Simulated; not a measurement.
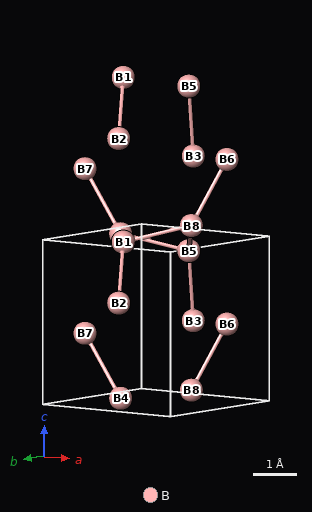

A crystal of B (a generated structure, set up in P-4n2) (coarse preliminary run), before the relaxation. A ball-and-stick model of the cell of the calculation, repeated 1 × 1 × 2 with one cell outlined, seen from a free direction.

Level of theory: DFT PBE, scalar-relativistic, plane waves, PAW.

Input
```yaml
crystal:
  lattice:
    - [3.82487279, 0.0, 0.0]
    - [0.0, 3.82487279, 0.0]
    - [0.0, 0.0, 3.92275401]
  atoms:
    - { symbol: B, position: [0.2058192, 0.45100694, 0.94917857] }
    - { symbol: B, position: [0.04899306, 0.2941808, 0.55082143] }
    - { symbol: B, position: [0.95100694, 0.7058192, 0.55082143] }
    - { symbol: B, position: [0.45100694, 0.7941808, 0.05082143] }
    - { symbol: B, position: [0.7941808, 0.54899306, 0.94917857] }
    - { symbol: B, position: [0.7058192, 0.04899306, 0.44917857] }
    - { symbol: B, position: [0.2941808, 0.95100694, 0.44917857] }
    - { symbol: B, position: [0.54899306, 0.2058192, 0.05082143] }
basis:
  ecutwfc: 420
kpoints:
  mp_grid: { grid: [4, 4, 4] }
hamiltonian:
  xc: pbe
scf:
  occupations: { method: gaussian, width: 0.1 }
  lower_state_search: "off"
output:
  forces: true
  stress: true
  eigenvalues: true
relax:
  adjacent_minimum: "off"
  f_tol: 0.04
  max_steps: 70
  cell: { stress_tol: 0.4 }
```

Run as
```bash
dft run input.yaml --threads 1 --pin off --max-ram 2560MiB --backend cpu --events-out ev --progress --plain --runs-dir out
```

Where does the relaxation end?

After 6 accepted moves (8 points after the start) the energy has fallen by 3.276 eV per cell of the calculation. The largest force component goes from 0.84 to 0.0023 eV/Å. The pressure goes from 29.84 to 0.04 GPa. The SCF was repeated twice at an unchanged geometry on a basis and grid sized afresh for the cell, which shifted the energy by 54.9 meV per cell of the calculation at most. The largest moves relative to the cell, 0.42 Å, are those of 8 atoms (B1, B2, B3, B4 and others). B2 goes along [−2 −2 3]. The volume changes by +8.4 %, with a = b 3.825 → 3.655 Å (−4.4 %), c 3.923 → 4.654 Å (+18.6 %). Among the contacts that change: B1–B5 2.281 → 1.828 Å, B1–B3 2.084 → 1.739 Å, B1–B5 (another image) 1.618 → 1.828 Å, B1–B4 1.662 → 1.739 Å. Among the angles between lasting bonds that change: B5–B3–B7 131.9° → 180.0°, B1–B3–B6 144.4° → 180.0°, B2–B3–B6 154.0° → 121.7°. The space group (tolerance 0.01 Å) goes from P-4n2 (No. 118) to I4_1/amd (No. 141). Cost: 22 s on 1 thread of Arm Neoverse V1, with other jobs on the host, peak memory 0.31 GiB.

The structure at the end:

```xyz
8
Lattice="3.6554 0.0000 0.0000 0.0000 3.6554 0.0000 0.0000 0.0000 4.6537" Properties=species:S:1:pos:R:3 pbc="T T T"
B     0.9139    1.8275    4.0719
B     0.0002    0.9138    2.9086
B     3.6552    2.7416    2.9086
B     1.8275    2.7415    0.5818
B     2.7415    1.8280    4.0719
B     2.7416    0.0002    1.7451
B     0.9138    3.6552    1.7451
B     1.8280    0.9139    0.5818
```

The end point in the same view:

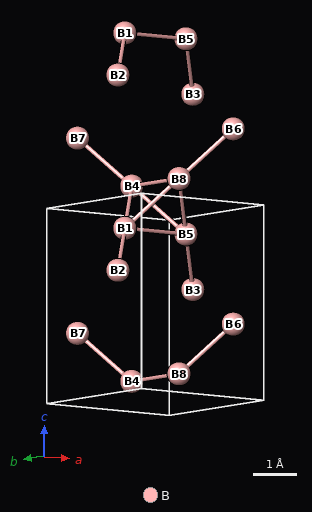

Limits of the set-up: the k-point mesh may be coarse for a cell with partly filled bands.
